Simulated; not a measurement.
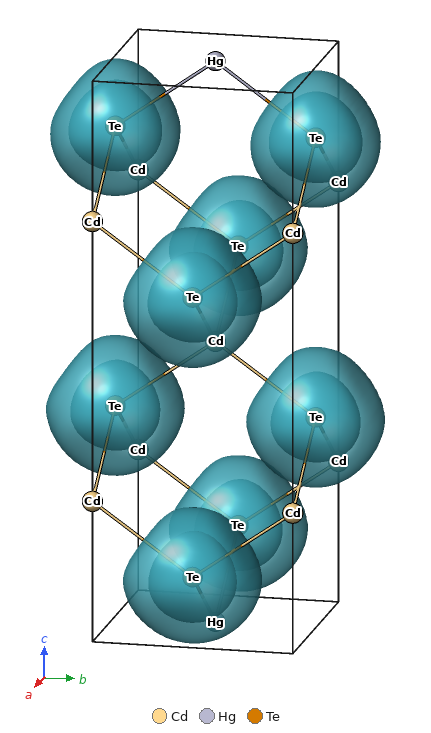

*Cd₃HgTe₄. Isosurface of the electron localisation function at 0.55 (cyan), seen slightly off an axis. Only the valence region is drawn (cores and ρ < 0.01 e/Å³ removed). Sticks mark near contacts.*

Space group P-4m2; a structure generated by program, which may or may not match a known phase.

All numbers below come from DFT PBE, scalar-relativistic, plane waves, PAW.

Core electrons are frozen (PAW), and the valence fields are smoothed inside the atomic spheres.

### Describe the localisation domains.

At this value the surface marks out four regions wrapped around Te (the valence shell of each), counted in one cell of 8 atoms. Any copies at cell faces, edges or corners count once. Along the contacts the grid gives the following. Cd–Te (2.87 Å): the ELF is about 0.50 at the midpoint and 0.15 at its lowest between the atoms. Hg–Te (2.88 Å): the ELF is about 0.40 at the midpoint and 0.25 at its lowest between the atoms.

Time and hardware: the PBE single point behind this (8 atoms in its input) took 8.6 min of wall time on one thread of Arm Neoverse V2, with a peak memory of 2 GiB. The host was shared with other jobs. The program was a development build.
